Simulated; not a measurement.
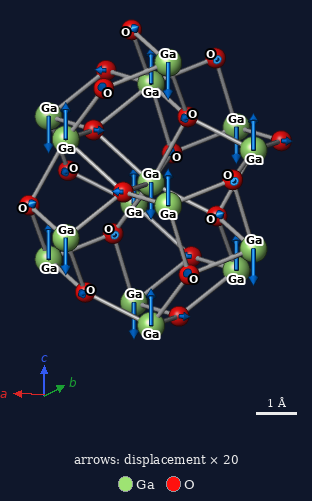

This is a relaxation of crystalline Ga$_{2}$O$_{3}$ (built on the corundum host type). The starting structure is drawn; blue arrows show the displacements (the part carried along by the change of the cell is left out), 20 times their true length.

The picture is a ball-and-stick view of the atoms within 4.2 Å of the atom that moves most (axes of the conventional cell (3 times the calculation's cell)), seen from a free direction. Lengths and directions refer to the drawn axes.

Theory: DFT, PBE, plane waves, PAW. Settings: plane-wave cutoff 420 eV; k-point mesh 6 × 6 × 6; occupations fermi dirac; smearing width 0.02 eV; no spin polarisation; cell and atoms relaxed; force threshold 0.005 eV/Å.

Question: Which element moves most?

Answer: Gallium: up to 0.051 Å, against 0.015 Å for oxygen.

Question: What happened in the run?

Answer: The energy falls by 131 meV per atom in 8 accepted moves (10 points after the start). Largest force component: 0.61 eV/Å at the start, 0.00035 eV/Å at the end. Pressure: 36.17 GPa at the start and 0.02 GPa at the end. The SCF was repeated twice at an unchanged geometry on a basis and grid sized afresh for the cell, which shifted the energy by 12.2 meV per atom at most. The largest moves relative to the cell, 0.051 Å, are those of Ga atoms. Largest moves by element: Ga 0.051 Å, O 0.015 Å. Cell: a = b 4.818 → 5.058 Å (+5.0 %), c 13.152 → 13.623 Å (+3.6 %). Volume +14.1 %. Near-neighbour distances that change, for instance: Ga–O 1.995 → 2.105 Å, Ga–O 1.878 → 1.952 Å. Among the angles between lasting bonds that change: O–Ga–O 164.2° → 161.5°, O–Ga–O 101.2° → 103.3°. The space group stays R-3c (No. 167).

Cost: the PBE relaxation behind this (10 atoms in its input) took 34 s on 2 threads of AMD EPYC 7R13 (Zen 3), with a peak memory of 0.7 GiB. Launch command: `dft run input.yaml --threads 2 --pin off --max-ram 20275MiB --backend cpu --events-out ev --progress --plain --runs-dir out`. The machine was shared, and the program was a development build.
